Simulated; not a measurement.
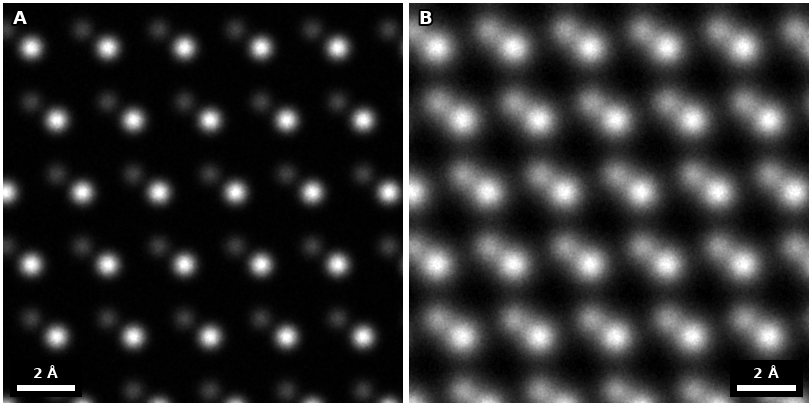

Two simulated images of the same area of SiC (F-43m, No. 216) along [110], with a probe of 0.59 Å. One is incoherent Z contrast (Z^1.7 per atom), the other the projected potential of neutral atoms blurred by the probe (iDPC-like, thin sample). Brightness is counted from the darkest point of the image. Shot noise was added. Structure used: coordinates from a relaxation with DFT, PBE, plane waves, PAW; the starting structure was generated, so it need not be a known form of this composition.

> Which panel is which, and how can one tell?

A is the Z-contrast image and B the potential image. The columns of 1 C per repeat reach about 24 % of the brightest peak (1 Si) in A but about 61 % in B, mainly since the potential grows much more slowly with atomic number.

The PBE relaxation behind this (2 atoms in its input) needed 4.5 s of wall time on 4 threads of Arm Neoverse N1, with a peak memory of 0.28 GiB. The host was shared, so the time is rough. The program was a development build.
